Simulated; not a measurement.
**Run report: SiC2N4, geometry relaxation (part 2 of 4)**

The same run, continued: SiC2N4 (P4₂/nnm, 14 atoms in the cell); DFT, PBE, plane-wave PAW, default files, scalar-relativistic, frozen cores, no spin polarisation; cutoff 420 eV, 5×5×5 k-mesh, Fermi–Dirac smearing of 0.02 eV. It belongs to a series of runs on one base structure; here: z stretched by -1 %, ions relaxed.

Geometry of the input (Å; fractional positions):
```
6.1885  0.0000  0.0000
0.0000  6.1885  0.0000
0.0000  0.0000  6.1266
Si 0.0000  0.0000  0.0000
Si 0.5000  0.5000  0.5000
C  0.7500  0.7500  0.7500
C  0.7500  0.2500  0.2500
C  0.2500  0.2500  0.7500
C  0.2500  0.7500  0.2500
N  0.8567  0.8567  0.8567
N  0.6433  0.3567  0.3567
N  0.1433  0.1433  0.8567
N  0.3567  0.6433  0.3567
N  0.8567  0.1433  0.1433
N  0.6433  0.6433  0.6433
N  0.1433  0.8567  0.1433
N  0.3567  0.3567  0.6433
```

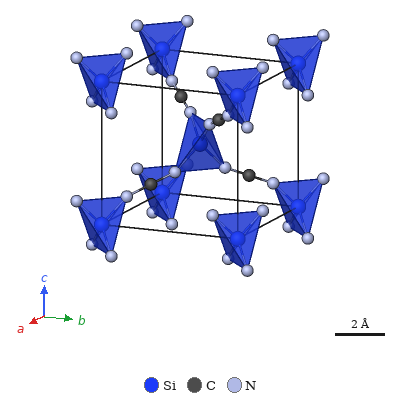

The geometry at step 8 of the log (polyhedral view of the cell of the calculation, seen slightly off an axis; polyhedra are completed across the faces of the cell).

Output, continued
```
SCF iter   1: F=—  HF=-5343.748418 eV  |F-HF|=—  |Δ(HF+E_count)|=         —  Δρ=3.34e-2  dr2=2.45e0  ethr=3.10e-3  ⟨swp⟩=6.9  Hψ=3660  notcnv=0  defer=18
preconditioner: auto → Resta (q_TF=auto, 2.197 Å⁻¹)  ε∞=2.7  [insulator: Δε(μ)=4.099 eV  Ē_g=14.876 eV  σ=0.020 eV  W_gap=1.00  n_scr=32 (ndim 8)  ℏωp=19.4 eV  f_vac=0.353  D(μ)=0.00/eV (n_scr^D=0)  ε∞_Penn≈2.7]
SCF iter   2: F=—  HF=-5342.903224 eV  |F-HF|=—  |Δ(HF+E_count)|=   8.45e-1  Δρ=1.31e-2  dr2=3.36e-1  ethr=3.10e-3  ⟨swp⟩=2.1  Hψ=1454  notcnv=0  defer=145
SCF iter   3: F=—  HF=-5342.781176 eV  |F-HF|=—  |Δ(HF+E_count)|=   1.22e-1  Δρ=4.50e-3  dr2=4.05e-2  ethr=5.25e-4  ⟨swp⟩=2.4  Hψ=1394  notcnv=0  defer=148
SCF iter   4: F=—  HF=-5342.771818 eV  |F-HF|=—  |Δ(HF+E_count)|=   9.36e-3  Δρ=1.29e-3  dr2=2.09e-3  ethr=6.33e-5  ⟨swp⟩=2.2  Hψ=1415  notcnv=0  defer=148
SCF iter   5: F=—  HF=-5342.772032 eV  |F-HF|=—  |Δ(HF+E_count)|=   2.14e-4  Δρ=2.06e-4  dr2=1.11e-4  ethr=3.27e-6  ⟨swp⟩=2.3  Hψ=1209  notcnv=0  defer=148
SCF iter   6: F=-5342.772059 eV  HF=-5342.772053 eV  |F-HF|=5.94e-6  |Δ(HF+E_count)|=   2.15e-5  Δρ=5.98e-5  dr2=1.02e-5  ethr=1.26e-7  ⟨swp⟩=9.4  Hψ=6455  notcnv=0
SCF 5 converged in 6 iterations: F = -5342.772059 eV  dr2 = 1.02e-5
  greatest PAW one-centre occupation: 0.833 electrons in one spin orbital (limit 2), on the N atom at site 13 (counted from 0), in its partial waves of l = 0
relax step   5: F+E_penalty+E_count = -5342.77205909 eV  Δ(F+E_penalty+E_count) = +3.463e-1 eV  max|allowed force component| = 3.742e0 eV/Å  Δτ_max = 0.1763 Å  (6 SCF iters, dr2 threshold 8.05e-5 eV, rejected (line search))
iter 1 solved again at ethr=2.08e-3 eV; its pass at ethr=3.10e-3 eV (dr2=1.33e0 eV) is discarded
SCF iter   1: F=—  HF=-5343.718062 eV  |F-HF|=—  |Δ(HF+E_count)|=         —  Δρ=2.54e-2  dr2=1.35e0  ethr=2.08e-3  ⟨swp⟩=1.0  Hψ=3942  notcnv=0  defer=73
preconditioner: auto → Resta (q_TF=auto, 2.197 Å⁻¹)  ε∞=2.6  [insulator: Δε(μ)=4.313 eV  Ē_g=15.382 eV  σ=0.020 eV  W_gap=1.00  n_scr=32 (ndim 8)  ℏωp=19.4 eV  f_vac=0.350  D(μ)=0.00/eV (n_scr^D=0)  ε∞_Penn≈2.6]
SCF iter   2: F=—  HF=-5343.223945 eV  |F-HF|=—  |Δ(HF+E_count)|=   4.94e-1  Δρ=9.65e-3  dr2=1.87e-1  ethr=2.08e-3  ⟨swp⟩=3.1  Hψ=1294  notcnv=0  defer=73
SCF iter   3: F=—  HF=-5343.149105 eV  |F-HF|=—  |Δ(HF+E_count)|=   7.48e-2  Δρ=1.73e-3  dr2=4.00e-3  ethr=2.92e-4  ⟨swp⟩=2.8  Hψ=1424  notcnv=0  defer=118
SCF iter   4: F=—  HF=-5343.148850 eV  |F-HF|=—  |Δ(HF+E_count)|=   2.55e-4  Δρ=5.65e-4  dr2=7.35e-4  ethr=6.25e-6  ⟨swp⟩=2.0  Hψ=1333  notcnv=0  defer=131
SCF iter   5: F=—  HF=-5343.148769 eV  |F-HF|=—  |Δ(HF+E_count)|=   8.10e-5  Δρ=1.98e-4  dr2=9.21e-5  ethr=1.15e-6  ⟨swp⟩=2.0  Hψ=1266  notcnv=0  defer=131
SCF iter   6: F=—  HF=-5343.148677 eV  |F-HF|=—  |Δ(HF+E_count)|=   9.23e-5  Δρ=4.68e-5  dr2=7.17e-6  ethr=1.44e-7  ⟨swp⟩=2.4  Hψ=1433  notcnv=0  defer=133
SCF iter   7: F=—  HF=-5343.148679 eV  |F-HF|=—  |Δ(HF+E_count)|=   2.19e-6  Δρ=5.89e-6  dr2=1.45e-7  ethr=1.12e-8  ⟨swp⟩=2.2  Hψ=1018  notcnv=0  defer=133
SCF iter   8: F=-5343.148679 eV  HF=-5343.148679 eV  |F-HF|=1.11e-9  |Δ(HF+E_count)|=   1.08e-8  Δρ=1.18e-6  dr2=5.82e-9  ethr=1.56e-10  ⟨swp⟩=9.1  Hψ=5065  notcnv=0
SCF 6 converged in 8 iterations: F = -5343.148679 eV  dr2 = 5.82e-9
  greatest PAW one-centre occupation: 0.835 electrons in one spin orbital (limit 2), on the N atom at site 10 (counted from 0), in its partial waves of l = 0
relax step   6: F+E_penalty+E_count = -5343.14867871 eV  Δ(F+E_penalty+E_count) = -3.028e-2 eV  max|allowed force component| = 9.542e-1 eV/Å  Δτ_max = 0.0409 Å  (8 SCF iters, accepted)
iter 1 solved again at ethr=1.05e-3 eV; its pass at ethr=3.10e-3 eV (dr2=6.69e-1 eV) is discarded
SCF iter   1: F=—  HF=-5343.581335 eV  |F-HF|=—  |Δ(HF+E_count)|=         —  Δρ=1.81e-2  dr2=6.72e-1  ethr=1.05e-3  ⟨swp⟩=1.0  Hψ=3488  notcnv=0  defer=119
preconditioner: auto → Resta (q_TF=auto, 2.197 Å⁻¹)  ε∞=2.7  [insulator: Δε(μ)=4.102 eV  Ē_g=15.067 eV  σ=0.020 eV  W_gap=1.00  n_scr=32 (ndim 8)  ℏωp=19.4 eV  f_vac=0.353  D(μ)=0.00/eV (n_scr^D=0)  ε∞_Penn≈2.7]
SCF iter   2: F=—  HF=-5343.334074 eV  |F-HF|=—  |Δ(HF+E_count)|=   2.47e-1  Δρ=7.14e-3  dr2=1.03e-1  ethr=1.05e-3  ⟨swp⟩=2.9  Hψ=1265  notcnv=0  defer=119
SCF iter   3: F=—  HF=-5343.293577 eV  |F-HF|=—  |Δ(HF+E_count)|=   4.05e-2  Δρ=1.83e-3  dr2=6.12e-3  ethr=1.62e-4  ⟨swp⟩=2.6  Hψ=1350  notcnv=0  defer=137
SCF iter   4: F=—  HF=-5343.292198 eV  |F-HF|=—  |Δ(HF+E_count)|=   1.38e-3  Δρ=6.34e-4  dr2=5.55e-4  ethr=9.56e-6  ⟨swp⟩=2.0  Hψ=1505  notcnv=0  defer=143
SCF iter   5: F=—  HF=-5343.292240 eV  |F-HF|=—  |Δ(HF+E_count)|=   4.20e-5  Δρ=1.09e-4  dr2=3.02e-5  ethr=1.56e-7  ⟨swp⟩=9.9  Hψ=6669  notcnv=0
SCF iter   6: F=-5343.292247 eV  HF=-5343.292246 eV  |F-HF|=8.08e-7  |Δ(HF+E_count)|=   6.76e-6  Δρ=2.52e-5  dr2=2.38e-6  ethr=4.71e-8  ⟨swp⟩=11.0  Hψ=6351  notcnv=0
SCF 7 converged in 6 iterations: F = -5343.292247 eV  dr2 = 2.38e-6
  Residual-converged pass: ⟨swp⟩=1.1  Hψ=901  notcnv=0  max |occ|·‖R‖ = 6.9e-9 eV (tolerance 1.0e-8 eV)  dr2=2.38e-6  dr2_onsite=2.51e-8  max |Δocc| = 0.0e0
  greatest PAW one-centre occupation: 0.834 electrons in one spin orbital (limit 2), on the N atom at site 13 (counted from 0), in its partial waves of l = 0
relax step   7: F+E_penalty+E_count = -5343.29224723 eV  Δ(F+E_penalty+E_count) = -1.436e-1 eV  max|allowed force component| = 2.099e0 eV/Å  Δτ_max = 0.1000 Å  (6 SCF iters, dr2 threshold 1.00e-4 eV, accepted)
iter 1 solved again at ethr=1.62e-3 eV; its pass at ethr=3.10e-3 eV (dr2=1.04e0 eV) is discarded
SCF iter   1: F=—  HF=-5344.307947 eV  |F-HF|=—  |Δ(HF+E_count)|=         —  Δρ=2.11e-2  dr2=1.05e0  ethr=1.62e-3  ⟨swp⟩=1.0  Hψ=4155  notcnv=0  defer=77
preconditioner: auto → Resta (q_TF=auto, 2.197 Å⁻¹)  ε∞=2.7  [insulator: Δε(μ)=4.134 eV  Ē_g=15.021 eV  σ=0.020 eV  W_gap=1.00  n_scr=32 (ndim 8)  ℏωp=19.4 eV  f_vac=0.343  D(μ)=0.00/eV (n_scr^D=0)  ε∞_Penn≈2.7]
SCF iter   2: F=—  HF=-5343.929926 eV  |F-HF|=—  |Δ(HF+E_count)|=   3.78e-1  Δρ=8.10e-3  dr2=1.39e-1  ethr=1.62e-3  ⟨swp⟩=3.5  Hψ=1237  notcnv=0  defer=77
SCF iter   3: F=—  HF=-5343.874817 eV  |F-HF|=—  |Δ(HF+E_count)|=   5.51e-2  Δρ=1.54e-3  dr2=3.55e-3  ethr=2.17e-4  ⟨swp⟩=3.1  Hψ=1604  notcnv=0  defer=143
SCF iter   4: F=—  HF=-5343.874368 eV  |F-HF|=—  |Δ(HF+E_count)|=   4.50e-4  Δρ=6.08e-4  dr2=7.06e-4  ethr=5.55e-6  ⟨swp⟩=2.0  Hψ=1302  notcnv=0  defer=143
SCF iter   5: F=—  HF=-5343.874312 eV  |F-HF|=—  |Δ(HF+E_count)|=   5.59e-5  Δρ=1.54e-4  dr2=5.42e-5  ethr=1.56e-7  ⟨swp⟩=11.0  Hψ=6960  notcnv=0
SCF iter   6: F=-5343.874327 eV  HF=-5343.874325 eV  |F-HF|=2.33e-6  |Δ(HF+E_count)|=   1.34e-5  Δρ=3.83e-5  dr2=3.80e-6  ethr=8.46e-8  ⟨swp⟩=11.0  Hψ=6831  notcnv=0
SCF 8 converged in 6 iterations: F = -5343.874327 eV  dr2 = 3.80e-6
  Residual-converged pass: ⟨swp⟩=1.0  Hψ=900  notcnv=0  max |occ|·‖R‖ = 7.1e-9 eV (tolerance 1.0e-8 eV)  dr2=3.80e-6  dr2_onsite=1.13e-7  max |Δocc| = 0.0e0
  greatest PAW one-centre occupation: 0.832 electrons in one spin orbital (limit 2), on the N atom at site 13 (counted from 0), in its partial waves of l = 0
relax step   8: F+E_penalty+E_count = -5343.87432738 eV  Δ(F+E_penalty+E_count) = -5.821e-1 eV  max|allowed force component| = 1.780e-1 eV/Å  Δτ_max = 0.1150 Å  (6 SCF iters, dr2 threshold 1.00e-4 eV, accepted)
SCF iter   1: F=—  HF=-5343.916467 eV  |F-HF|=—  |Δ(HF+E_count)|=         —  Δρ=3.51e-3  dr2=2.65e-2  ethr=5.02e-4  ⟨swp⟩=3.8  Hψ=1947  notcnv=0  defer=146
preconditioner: auto → Resta (q_TF=auto, 2.197 Å⁻¹)  ε∞=2.7  [insulator: Δε(μ)=4.021 eV  Ē_g=14.977 eV  σ=0.020 eV  W_gap=1.00  n_scr=32 (ndim 8)  ℏωp=19.4 eV  f_vac=0.340  D(μ)=0.00/eV (n_scr^D=0)  ε∞_Penn≈2.7]
SCF iter   2: F=—  HF=-5343.906460 eV  |F-HF|=—  |Δ(HF+E_count)|=   1.00e-2  Δρ=1.42e-3  dr2=4.40e-3  ethr=4.13e-5  ⟨swp⟩=2.6  Hψ=1406  notcnv=0  defer=146
SCF iter   3: F=—  HF=-5343.904689 eV  |F-HF|=—  |Δ(HF+E_count)|=   1.77e-3  Δρ=2.49e-4  dr2=9.91e-5  ethr=6.88e-6  ⟨swp⟩=2.1  Hψ=1236  notcnv=0  defer=146
SCF iter   4: F=—  HF=-5343.904584 eV  |F-HF|=—  |Δ(HF+E_count)|=   1.04e-4  Δρ=9.57e-5  dr2=1.76e-5  ethr=1.55e-7  ⟨swp⟩=2.0  Hψ=1258  notcnv=0  defer=146
SCF iter   5: F=—  HF=-5343.904584 eV  |F-HF|=—  |Δ(HF+E_count)|=   1.20e-7  Δρ=3.35e-5  dr2=3.02e-6  ethr=2.76e-8  ⟨swp⟩=2.9  Hψ=1292  notcnv=0  defer=146
SCF iter   6: F=-5343.904585 eV  HF=-5343.904585 eV  |F-HF|=2.71e-8  |Δ(HF+E_count)|=   1.54e-7  Δρ=9.26e-6  dr2=2.19e-7  ethr=3.09e-9  ⟨swp⟩=10.3  Hψ=5685  notcnv=0
SCF 9 converged in 6 iterations: F = -5343.904585 eV  dr2 = 2.19e-7
  greatest PAW one-centre occupation: 0.831 electrons in one spin orbital (limit 2), on the N atom at site 12 (counted from 0), in its partial waves of l = 0
relax step   9: F+E_penalty+E_count = -5343.90458456 eV  Δ(F+E_penalty+E_count) = -3.026e-2 eV  max|allowed force component| = 1.252e-1 eV/Å  Δτ_max = 0.0201 Å  (6 SCF iters, dr2 threshold 1.98e-6 eV, accepted)
SCF iter   1: F=—  HF=-5343.930310 eV  |F-HF|=—  |Δ(HF+E_count)|=         —  Δρ=3.76e-3  dr2=2.93e-2  ethr=4.72e-4  ⟨swp⟩=5.0  Hψ=2059  notcnv=0  defer=146
preconditioner: auto → Resta (q_TF=auto, 2.197 Å⁻¹)  ε∞=2.7  [insulator: Δε(μ)=3.998 eV  Ē_g=14.919 eV  σ=0.020 eV  W_gap=1.00  n_scr=32 (ndim 8)  ℏωp=19.4 eV  f_vac=0.338  D(μ)=0.00/eV (n_scr^D=0)  ε∞_Penn≈2.7]
SCF iter   2: F=—  HF=-5343.919182 eV  |F-HF|=—  |Δ(HF+E_count)|=   1.11e-2  Δρ=1.52e-3  dr2=4.99e-3  ethr=4.58e-5  ⟨swp⟩=2.6  Hψ=1382  notcnv=0  defer=146
SCF iter   3: F=—  HF=-5343.917182 eV  |F-HF|=—  |Δ(HF+E_count)|=   2.00e-3  Δρ=2.15e-4  dr2=6.00e-5  ethr=7.80e-6  ⟨swp⟩=2.2  Hψ=1253  notcnv=0  defer=146
SCF iter   4: F=—  HF=-5343.917093 eV  |F-HF|=—  |Δ(HF+E_count)|=   8.91e-5  Δρ=9.96e-5  dr2=2.26e-5  ethr=9.37e-8  ⟨swp⟩=2.0  Hψ=1258  notcnv=0  defer=146
SCF iter   5: F=—  HF=-5343.917089 eV  |F-HF|=—  |Δ(HF+E_count)|=   4.20e-6  Δρ=1.67e-5  dr2=1.00e-6  ethr=3.54e-8  ⟨swp⟩=2.0  Hψ=1123  notcnv=0  defer=146
SCF iter   6: F=-5343.917089 eV  HF=-5343.917089 eV  |F-HF|=4.27e-8  |Δ(HF+E_count)|=   3.17e-7  Δρ=6.91e-6  dr2=1.03e-7  ethr=1.53e-9  ⟨swp⟩=10.9  Hψ=5637  notcnv=0
SCF 10 converged in 6 iterations: F = -5343.917089 eV  dr2 = 1.03e-7
  greatest PAW one-centre occupation: 0.831 electrons in one spin orbital (limit 2), on the N atom at site 13 (counted from 0), in its partial waves of l = 0
relax step  10: F+E_penalty+E_count = -5343.91708896 eV  Δ(F+E_penalty+E_count) = -1.250e-2 eV  max|allowed force component| = 2.174e-3 eV/Å  Δτ_max = 0.0215 Å  (6 SCF iters, dr2 threshold 9.80e-7 eV, accepted)
iter 1 solved again at ethr=1.61e-10 eV; its pass at ethr=3.10e-3 eV (dr2=1.03e-7 eV) is discarded
SCF iter   1: F=—  HF=-5343.917094 eV  |F-HF|=—  |Δ(HF+E_count)|=         —  Δρ=6.91e-6  dr2=1.03e-7  ethr=1.61e-10  ⟨swp⟩=1.0  Hψ=2091  notcnv=0  defer=146
preconditioner: auto → Resta (q_TF=auto, 2.197 Å⁻¹)  ε∞=2.7  [insulator: Δε(μ)=3.982 eV  Ē_g=14.936 eV  σ=0.020 eV  W_gap=1.00  n_scr=32 (ndim 8)  ℏωp=19.4 eV  f_vac=0.337  D(μ)=0.00/eV (n_scr^D=0)  ε∞_Penn≈2.7]
SCF iter   2: F=-5343.917089 eV  HF=-5343.917089 eV  |F-HF|=1.31e-9  |Δ(HF+E_count)|=   5.22e-6  Δρ=3.06e-6  dr2=1.77e-8  ethr=1.56e-10  ⟨swp⟩=7.1  Hψ=5152  notcnv=0
SCF 11 converged in 2 iterations: F = -5343.917089 eV  dr2 = 1.77e-8
relax step  11: F+E_penalty+E_count = -5343.91708898 eV  Δ(F+E_penalty+E_count) = -2.756e-8 eV  max|allowed force component| = 2.369e-3 eV/Å  Δτ_max = 0.0000 Å  (2 SCF iters, accepted)
NSCF: frozen V_eff on 18 k-points
the band table was solved once a step of the walk had ended and its energy, with any forces and stress, was formed, with the checks that follow a solve (4980 applications of the Hamiltonian). They found nothing against the state; the energy, forces and stress were not computed again (output.eigenvalues in the input reference)
SCF converged after 2 iterations
Free energy (F): -5343.917089 eV
Harris-Foulkes:  -5343.917089 eV  (|F-HF|=1.31e-9)
Internal energy: -5343.917089 eV  (E = F + TS)
E sigma→0 (E₀):  -5343.917089 eV
Fermi energy:    2.851180 eV
--- Per-component energies (eV) ---
  E_band       = -480.783436
  E_kinetic    = 1560.517076
  E_local      = -4788.934451  (includes V_loc(G=0)·N_el)
  E_nonlocal   = 554.056340
  E_hartree    = 1672.297145
  E_xc         = -788.724803
  E_vxc        = -947.978565  (∫ρ·V_xc dr)
  E_paw        = -2456.913222  (= ΣΔE_a)
  E_vpaw       = -203.039152  (= ΣTr[D̂ρ^β])
  E_aug_tail   = 0.000913  (compensation charges beyond the density's cutoff)
  E_ewald      = -1096.216086
  E_smearing   = -0.000000  (= −TS)
  E_closure    = -0.000000  (closes the sum)
  Σ components = -5343.917089   (vs F -5343.917089, Δ=0.00e0)
--- Forces (eV/Å), atoms counted from 1 ---
  atom   1  Si     0.00000000     0.00000000     0.00000000
  atom   2  Si     0.00000000     0.00000000     0.00000000
  atom   3  C      0.00000000     0.00000000     0.00000000
  atom   4  C      0.00000000    -0.00000000     0.00000000
  atom   5  C      0.00000000     0.00000000     0.00000000
  atom   6  C      0.00000000    -0.00000000     0.00000000
  atom   7  N      0.00062446     0.00062446    -0.00236920
  atom   8  N     -0.00062446     0.00062446    -0.00236920
  atom   9  N     -0.00062446    -0.00062446    -0.00236920
  atom  10  N      0.00062446    -0.00062446    -0.00236920
  atom  11  N      0.00062446    -0.00062446     0.00236920
  atom  12  N     -0.00062446    -0.00062446     0.00236920
  atom  13  N     -0.00062446     0.00062446     0.00236920
  atom  14  N      0.00062446     0.00062446     0.00236920
  max |Σ_I F_I| component: 7.81e-18 eV/Å
--- Stress (GPa, compression-positive) ---
       36.481363       0.000000       0.000000
        0.000000      36.481363       0.000000
        0.000000       0.000000      20.327698
  P = ⅓ Tr σ = 31.0968 GPa (310.968 kbar)
--- PAW observables at the nuclei: V_zz in 10²¹ V/m², potentials from the cell's mean, atoms counted from 1 ---
  atom   1  Si V_zz =    -3.721826   η = 0.0000   by run symmetry: allowed
            electrostatic potential = -1353.308239 V   contact ρ = none
  atom   2  Si V_zz =    -3.721826   η = 0.0000   by run symmetry: allowed
            electrostatic potential = -1353.308239 V   contact ρ = none
  atom   3  C  V_zz =    -3.470585   η = 0.0401   by run symmetry: allowed
            electrostatic potential = -407.569971 V   contact ρ = none
  atom   4  C  V_zz =    -3.470585   η = 0.0401   by run symmetry: allowed
            electrostatic potential = -407.569971 V   contact ρ = none
  atom   5  C  V_zz =    -3.470585   η = 0.0401   by run symmetry: allowed
            electrostatic potential = -407.569971 V   contact ρ = none
  atom   6  C  V_zz =    -3.470585   η = 0.0401   by run symmetry: allowed
            electrostatic potential = -407.569971 V   contact ρ = none
  atom   7  N  V_zz =    +2.373944   η = 0.2757   by run symmetry: allowed   C_q = +1.1733 MHz
            electrostatic potential = -508.449726 V   contact ρ = none
  atom   8  N  V_zz =    +2.373944   η = 0.2757   by run symmetry: allowed   C_q = +1.1733 MHz
            electrostatic potential = -508.449726 V   contact ρ = none
  atom   9  N  V_zz =    +2.373944   η = 0.2757   by run symmetry: allowed   C_q = +1.1733 MHz
            electrostatic potential = -508.449726 V   contact ρ = none
  atom  10  N  V_zz =    +2.373944   η = 0.2757   by run symmetry: allowed   C_q = +1.1733 MHz
            electrostatic potential = -508.449726 V   contact ρ = none
  atom  11  N  V_zz =    +2.373944   η = 0.2757   by run symmetry: allowed   C_q = +1.1733 MHz
            electrostatic potential = -508.449726 V   contact ρ = none
  atom  12  N  V_zz =    +2.373944   η = 0.2757   by run symmetry: allowed   C_q = +1.1733 MHz
            electrostatic potential = -508.449726 V   contact ρ = none
  atom  13  N  V_zz =    +2.373944   η = 0.2757   by run symmetry: allowed   C_q = +1.1733 MHz
            electrostatic potential = -508.449726 V   contact ρ = none
  atom  14  N  V_zz =    +2.373944   η = 0.2757   by run symmetry: allowed   C_q = +1.1733 MHz
            electrostatic potential = -508.449726 V   contact ρ = none
--- Band table (eV; the first three rows and the last of 18) ---
  k-point 0: bands = ["-18.4759", "-17.9535", "-17.7786", "-17.7786", "-17.1003", "-16.2518", "-15.9103", "-15.9103", "-11.4111", "-10.2308", "-9.0464", "-8.0921", "-6.5504", "-6.5504", "-6.3350", "-6.3350", "-5.1516", "-4.6689", "-4.5037", "-4.4911", "-4.4911", "-4.0671", "-3.1504", "-3.1504", "-2.1477", "-1.7057", "-1.7057", "-0.9133", "-0.5385", "0.6689", "0.8608", "0.8608", "4.8604", "4.9950", "4.9950", "5.2632", "7.1710", "7.4023", "8.2392", "8.7715", "8.7715", "8.7999", "8.7999", "8.9838", "9.0164", "9.4512"]
  k-point 1: bands = ["-18.4412", "-18.0337", "-17.7784", "-17.7784", "-16.9932", "-16.3227", "-15.9103", "-15.9103", "-11.3213", "-10.3992", "-8.8949", "-8.1552", "-6.5811", "-6.5811", "-6.3063", "-6.3063", "-5.0991", "-4.6202", "-4.5785", "-4.5028", "-4.5028", "-4.1362", "-3.1540", "-3.1540", "-2.0316", "-1.6291", "-1.6291", "-1.0387", "-0.4214", "0.5498", "0.7561", "0.7561", "5.0843", "5.1518", "5.1518", "5.4337", "6.9713", "7.5569", "7.7018", "8.4872", "8.4872", "8.8324", "8.9677", "8.9677", "9.0625", "9.3985"]
```

Cost: the run behind this (14 atoms in its input) took 47 s on 4 threads of Intel Xeon Platinum 8259CL (Skylake/Cascade Lake), with a peak memory of 0.8 GiB. The command was `dft run input.yaml --threads 4 --pin off --max-ram 8192MiB --backend cpu --events-out ev --progress --plain --runs-dir out`. The host was shared with other jobs. The program was a development build.
